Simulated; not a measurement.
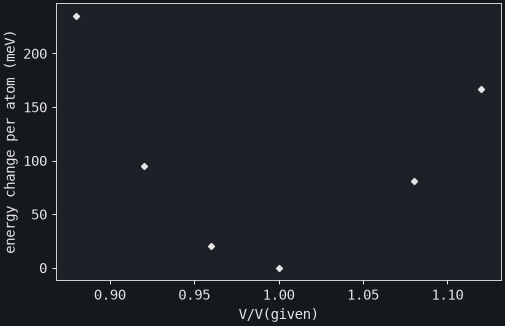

Plotted: energy change per atom against V/V(given) for W, space group Fm-3m (No. 225).

Cell as given: a = 2.888 Å, b = 2.888 Å, c = 2.888 Å, α = 60.00°, β = 60.00°, γ = 60.00°; 1 atom.

Computed with an electronic-structure code: plane-wave DFT, scalar-relativistic PAW made under PBE with cores redone for the functional, no dispersion; the given relaxed cell is scaled uniformly, energy at zero smearing counts from the unscaled cell, pressure at the given Fermi-Dirac smearing is positive in compression. Level: BLYP, no spin polarisation.

wave cutoff 420 eV; smearing width 0.1 eV; k mesh 15×15×15.

V(given) is 17.02 Å³/atom.

The point at V/V(given) 1.04 is left out of the plot. What does the calculation give there?

```json
{"V/V(given)": "1.04", "energy change per atom (meV)": "23"}
```

Timing: 7 timed runs behind this (BLYP equation of state) needed 0.84 to 1.4 s of wall time each (median 0.88 s), on 2 threads of Arm Neoverse V1. The hosts were shared, so the times are rough. The program was a development build.
